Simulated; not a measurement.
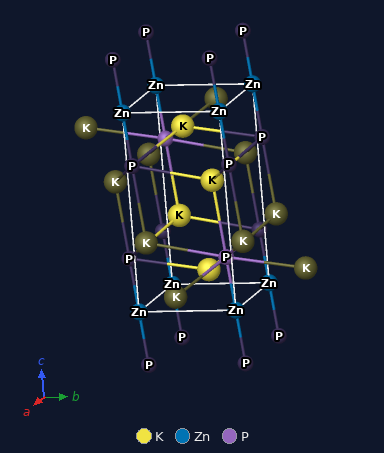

Ball-and-stick representation of a periodic structure, projected slightly off an axis. One simulation cell is framed, with atoms on its boundary repeated. Bonded atoms from the next cells complete the picture, in fainter colours.

```
CELL_PARAMETERS angstrom
5.67046 0.00000 0.00000
2.83483 4.91144 0.00000
2.83510 1.63715 8.82700
ATOMIC_POSITIONS crystal
K 0.79120 0.79120 0.62640
K 0.20880 0.20880 0.37360
K 0.61521 0.61521 0.15437
K 0.38479 0.38479 0.84563
Zn 0.00000 0.00000 0.00000
P 0.91465 0.91465 0.25605
P 0.08535 0.08535 0.74395
```

Results below were computed with DFT, PAW plane waves, r2SCAN; the settings were plane-wave cutoff 500 eV, a 5×5×3 grid in reciprocal space, Fermi-Dirac smearing of 0.1 eV, no spin polarisation.

Question: List the Bader charges.

Answer: K +0.76 e; Zn +0.09 e; P -1.56 e.

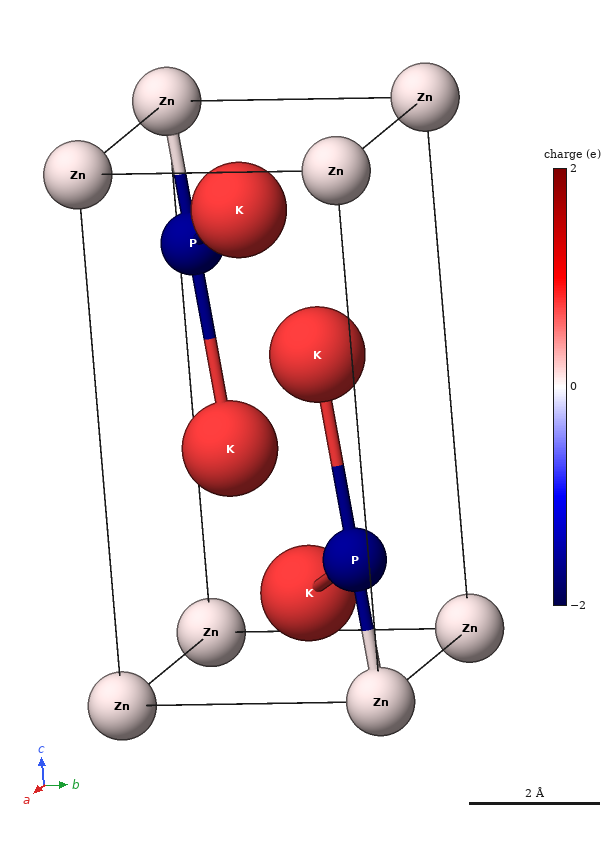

The atoms coloured by those charges.

The model is a generated cell, made by putting these elements into a known structure type (the compound may or may not exist in this form); its atoms and cell weren't optimised. It was the input of a calculation with the program.

At this level of theory the cell isn't at rest (force components up to 0.7 eV/Å), so its distances can differ from those at equilibrium, the more so the softer the solid.

The run behind this (7 atoms in its input) took 1.7 min of wall time on one thread (processor not recorded). The program was a development build.
